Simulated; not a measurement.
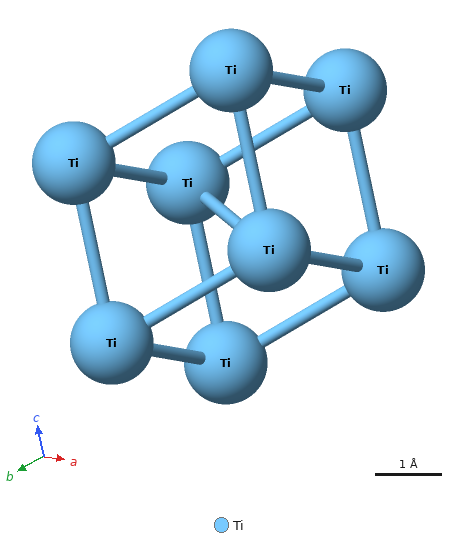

Fig. 1: The structure (ball-and-stick view of the cell of the calculation, seen at an oblique angle).

Ti: band-structure calculation

Ti (1 atom in the cell), computed with DFT PBE, scalar-relativistic, plane waves, PAW, no spin polarisation.

The structure was made by a generator; it need not be a known phase.

Output:
```
scf.n_extra_bands = 10 over 6 filled bands (N_el = 12.0): the run solves 16 bands
Engine: dft, x86_64-unknown-linux-gnu
Pseudopotentials: kind: paw
Pseudopotential: Ti, paw, valence charge 12, recommended cutoff 420 eV (normal), Ti.paw
Functional definition: PBE
  parameter kappa = 0.804
  parameter beta = 0.06672455060314922
  exchange = pbe_x(kappa = kappa, mu = beta*pi^2/3)
  correlation = pbe_c(beta = beta)
Crystal: 1 atoms, lattice volume = 17.256 Å³
Basis set: ecut = 600 eV, 603 PW (Γ), exchange–correlation on 54×54×54 points (8 copies of the dense FFT grid, shifted against one another)
Bands: 16, of which v1, the nominal top of the filled ones, is band 6 counted from 1 (5 counted from 0)
Symmetry: 48 space group operations
Space group: Im-3m (ITA 229), of the structure as read, at distance tolerance 2.6e-5 Å
k-points: 195 of 5832
Non-local potential: Ti, projectors of the file, l = 0: 3, l = 1: 2, l = 2: 3, l = 3: 1
PAW form: soft (Blöchl's): semilocal exchange-correlation on the pseudo side does not see the compensation charge
PAW one-centre angular grid: Ti, 590 points (default); XC on 64 Gauss nodes
Initial density: superposition of atomic densities (neutral atoms: chi_scale 0, normalization atom), corrected by the library's trained network
Initial wavefunctions: pseudopotential atomic-orbital guess
Functional: x = pbe(κ = 0.804, μ = 0.2195149727645171), c = pbe(β = 0.06672455060314922)
SCF iter   1: F=—  HF=-2499.558631 eV  |F-HF|=—  |Δ(HF+E_count)|=         —  Δρ=1.92e-3  dr2=4.20e-4  ethr=1.77e-3  ⟨swp⟩=5.1  Hψ=13822  notcnv=0  defer=37
preconditioner: auto → none  [metal: Δε(μ)=0.010 eV  Ē_g=13.325 eV  σ=0.050 eV  W_gap=0.11  n_scr=0 (ndim 8)  ℏωp=17.9 eV  f_vac=0.000  D(μ)=2.25/eV (n_scr^D=42)]
SCF iter   2: F=—  HF=-2499.558541 eV  |F-HF|=—  |Δ(HF+E_count)|=   9.07e-5  Δρ=8.72e-4  dr2=6.37e-5  ethr=3.50e-6  ⟨swp⟩=1.1  Hψ=4702  notcnv=0  defer=545
SCF iter   3: F=—  HF=-2499.558571 eV  |F-HF|=—  |Δ(HF+E_count)|=   3.04e-5  Δρ=9.64e-5  dr2=3.43e-7  ethr=5.31e-7  ⟨swp⟩=1.9  Hψ=2646  notcnv=0  defer=545
iter 4 did not close the SCF: its close was put off for the readings that it lacked (scf_convergence_deferred on its scf_iter line)
SCF iter   4: F=-2499.558572 eV  HF=-2499.558572 eV  |F-HF|=7.44e-9  |Δ(HF+E_count)|=   8.57e-7  Δρ=8.80e-6  dr2=1.38e-8  ethr=2.86e-9  ⟨swp⟩=2.9  Hψ=3455  notcnv=0  defer=545
iter 5 did not close the SCF: its close was put off for the readings that it lacked (scf_convergence_deferred on its scf_iter line)
SCF iter   5: F=-2499.558572 eV  HF=-2499.558572 eV  |F-HF|=2.79e-10  |Δ(HF+E_count)|=   3.34e-9  Δρ=1.74e-6  dr2=5.57e-10  ethr=1.15e-10  ⟨swp⟩=1.2  Hψ=2407  notcnv=0  defer=545
SCF iter   6: F=-2499.558572 eV  HF=-2499.558572 eV  |F-HF|=1.05e-11  |Δ(HF+E_count)|=  7.46e-11  Δρ=4.44e-7  dr2=2.97e-11  ethr=4.64e-12  ⟨swp⟩=4.2  Hψ=11015  notcnv=0
SCF 1 converged in 6 iterations: F = -2499.558572 eV  dr2 = 2.97e-11
  greatest PAW one-centre occupation: 0.999 electrons in one spin orbital (limit 2), on the Ti atom at site 0 (counted from 0), in its partial waves of l = 0
```

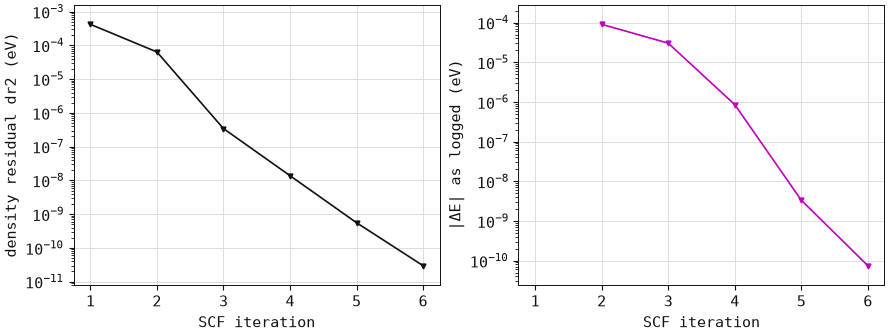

Fig. 2: Convergence of the self-consistent field: density residual dr2 and size of the energy change against the SCF iteration. The residual falls at every step.

```
NSCF: frozen V_eff on 86 k-points
NSCF: frozen V_eff on 560 k-points
SCF converged after 6 iterations
Free energy (F): -2499.558572 eV
Harris-Foulkes:  -2499.558572 eV  (|F-HF|=1.05e-11)
Internal energy: -2499.555800 eV  (E = F + TS)
E sigma→0 (E₀):  -2499.557186 eV
Entropy (-TS):   -0.002772 eV (-2.772 meV/atom)
Fermi energy:    13.226794 eV
--- Per-component energies (eV) ---
  E_band       = -155.464247
  E_kinetic    = 272.800606
  E_local      = -809.748106  (includes V_loc(G=0)·N_el)
  E_nonlocal   = 8.405575
  E_hartree    = 333.135236
  E_xc         = -97.470299
  E_vxc        = -121.946026  (∫ρ·V_xc dr)
  E_paw        = -1047.800913  (= ΣΔE_a)
  E_vpaw       = -171.246920  (= ΣTr[D̂ρ^β])
  E_aug_tail   = -0.000000  (compensation charges beyond the density's cutoff)
  E_ewald      = -1158.877899
  E_smearing   = -0.002772  (= −TS)
  E_closure    = 0.000000  (closes the sum)
  Σ components = -2499.558572   (vs F -2499.558572, Δ=0.00e0)
--- Forces (eV/Å), atoms counted from 1 ---
  atom   1  Ti     0.00000000    -0.00000000     0.00000000
  max |Σ_I F_I| component: 1.23e-31 eV/Å
--- Stress (GPa, compression-positive) ---
       -0.010993       0.000000      -0.000000
       -0.000000      -0.010993      -0.000000
       -0.000000      -0.000000      -0.010993
  P = ⅓ Tr σ = -0.0110 GPa (-0.110 kbar)
--- Band table (eV; the first three rows and the last of 195) ---
  k-point 0: bands = ["-43.2548", "-19.1181", "-19.1181", "-19.1181", "7.2847", "14.2209", "14.2209", "14.2209", "15.9962", "15.9962", "30.6901", "30.6901", "30.6901", "36.6237", "36.6237", "40.1088"]
  k-point 1: bands = ["-43.2507", "-19.1398", "-19.1247", "-19.1182", "7.3910", "14.1717", "14.2078", "14.2985", "15.9378", "15.9991", "30.5234", "30.6805", "30.7897", "36.1964", "36.7884", "38.7576"]
  k-point 2: bands = ["-43.2390", "-19.2019", "-19.1438", "-19.1186", "7.7027", "14.0333", "14.1505", "14.5272", "15.8042", "16.0097", "29.9973", "30.5639", "31.0683", "35.5625", "36.8266", "37.2527"]
  k-point 194: bands = ["-43.0237", "-19.5911", "-19.5911", "-19.5911", "11.0960", "11.0960", "17.1822", "17.1822", "17.1822", "21.6448", "21.6448", "21.6448", "28.0732", "28.0732", "31.0831", "40.8653"]
--- Löwdin populations: 1 site ---
  site symbol       q [e]
     0     Ti     11.8729
  spilling = 0.010589 (of n_electrons = 12.000000)
--- Bader charges: 1 site ---
  site symbol  charge [e]  shift [e]
     0     Ti      0.0000     0.0000
  estimated error of the sums over rays = 4.0e-7 e
```

File bader_charges.tsv:
```
# site	symbol	x_ang	y_ang	z_ang	partial_charge_e	electrons	volume_ang3	relative_density_drop	shared_charge_e	partial_wave_shift_e
# quadrature_error_electrons = 4.0e-7
0	Ti	0.0000	0.0000	0.0000	0.00000	22.00000	17.26	-	0.00000	0.00000
```

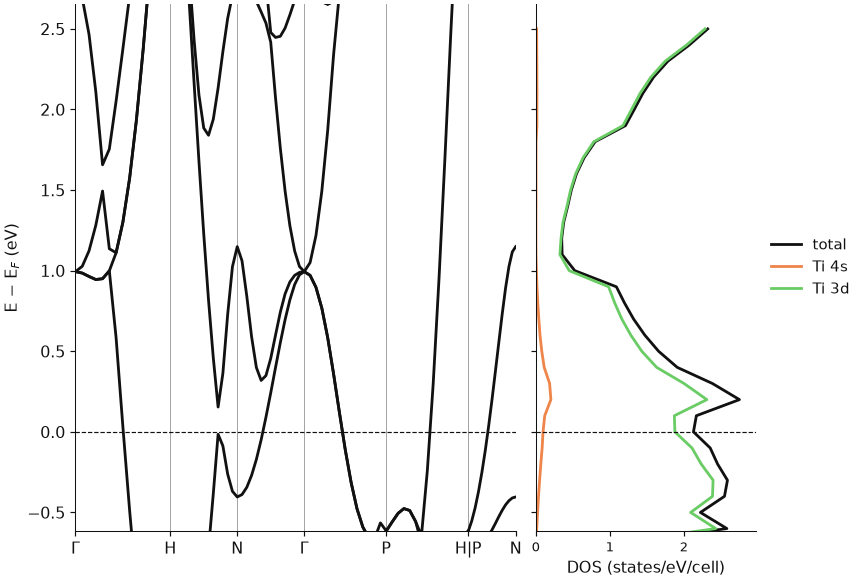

Fig. 3: Band structure along Γ–H–N–Γ–P–H|P–N and density of states (projected on Löwdin-orthogonalised atomic shells), with energies from the Fermi level. Bands cross the Fermi level: a metal at this level of theory.

This output came from the following input.

Input file:
```yaml
crystal:
  lattice:
    - [-1.6278955488, 1.6278955488, 1.6278955488]
    - [1.6278955488, -1.6278955488, 1.6278955488]
    - [1.6278955488, 1.6278955488, -1.6278955488]
  atoms:
    - { symbol: Ti, position: [0.0, 0.0, 0.0] }
basis:
  ecutwfc: 600
  ecutrho_ratio: 5
kpoints:
  mp_grid: { grid: [18, 18, 18] }
  band_path:
    path:
      - [[0.0, 0.0, 0.0], [0.5, -0.5, 0.5], [0.0, 0.0, 0.5], [0.0, 0.0, 0.0], [0.25, 0.25, 0.25], [0.5, -0.5, 0.5]]
      - [[0.25, 0.25, 0.25], [0.0, 0.0, 0.5]]
    npoints: 14
hamiltonian:
  xc: pbe
scf:
  occupations: { method: gaussian, width: 0.05 }
  n_extra_bands: 10
output:
  forces: true
  stress: true
  eigenvalues: true
  populations: true
  dos: { projected: true, de: 0.02, nscf_kmesh: { grid: [27, 27, 27] } }
  bader: true
```

Results in brief:

```tsv
quantity	value
outcome	converged
space group (tolerance 0.01 Å)	Im-3m (229)
electrons treated	12
free energy	−2499.5586 eV
Fermi energy	13.227 eV
gap on the k-point mesh	none (metallic)
pressure	−0.01 GPa
largest force (length of the vector)	under 0.001 eV/Å
hardware	2 threads of an x86-64 CPU, shared host
wall time	6.8 s (CPU time 12 s)
peak memory	0.47 GiB
```
